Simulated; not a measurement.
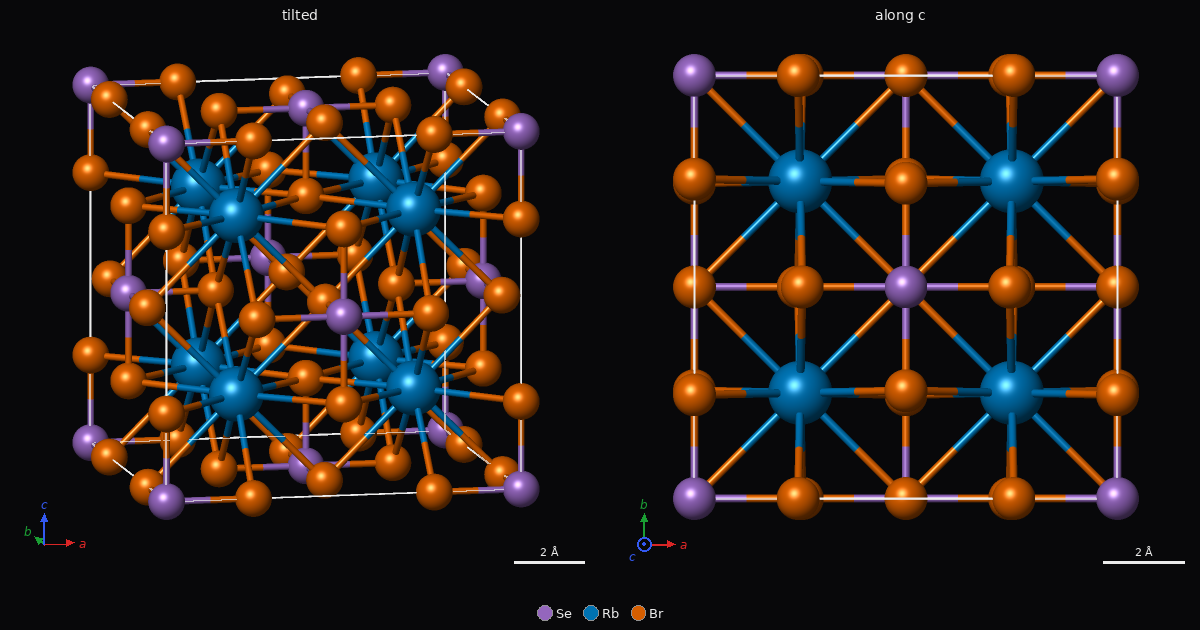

Ball-and-stick drawing of the structure, looking slightly off an axis and along the c axis. The parallelepiped is the conventional unit cell. Cell: a = 10.48 Å, b = 10.48 Å, c = 10.48 Å, α = 90.00°, β = 90.00°, γ = 90.00°.

Shown is a generated cell, made by putting these elements into a known structure type (the compound may or may not exist in this form), as it stood before any relaxation. A calculation with the program used it as input.

Notes on the structure:

Answer. The stoichiometry is Rb2SeBr6. Symmetry: Fm-3m (No. 225), face-centred cubic lattice. The cell has 36 atoms, namely 8 Rb, 4 Se, 24 Br. Each Se atom is coordinated by six Br in an octahedral arrangement at about 2.6 Å. The neighbours of Rb are twelve Br in a cuboctahedral arrangement at about 3.7 Å. Br is linked to four Rb and one Se in a distorted square pyramidal arrangement (about 3.7 Å to Rb, 2.6 Å to Se). With all bonds counted the structure is a three-dimensional framework. Leaving out the bonds to Rb, what remains is separate SeBr6 groups.

All computed values are from the program, DFT, PAW plane waves, r2SCAN. Settings: 500 eV cutoff, k-points about 0.26 Å⁻¹ apart, Gaussian smearing of 0.13 eV, no spin polarisation.

How large a gap does the method give, if there is one?

Answer. A semiconductor at this level, with a gap of 1.94 eV on the k-mesh.

What does a Bader analysis give?

Answer. Rb +0.87 e; Se +0.88 e; Br -0.44 e.

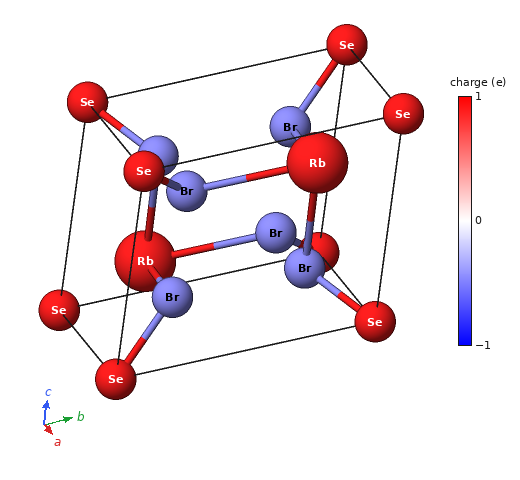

The atoms coloured by those charges. The run's cell of 9 atoms is drawn, so axes and origin can differ from the first picture.

Is this the optimised geometry for these settings?

Answer. No. The largest force is 0.10 eV/Å, on Br. The pressure is 0.9 GPa, so the cell would expand.

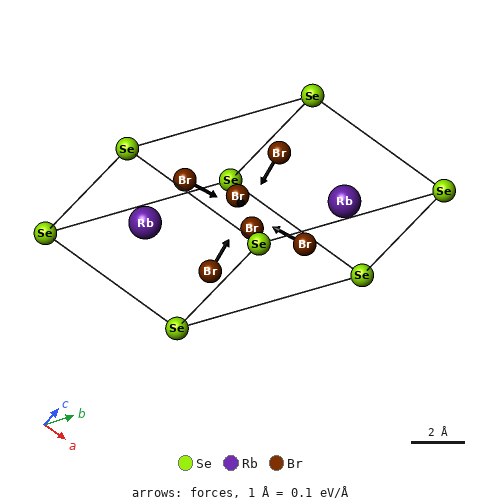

The forces as arrows. The run's cell of 9 atoms is drawn, so axes and origin can differ from the first picture.

The run behind this (9 atoms in its input) needed 2.1 min on one thread (processor not recorded). The program was a development build.
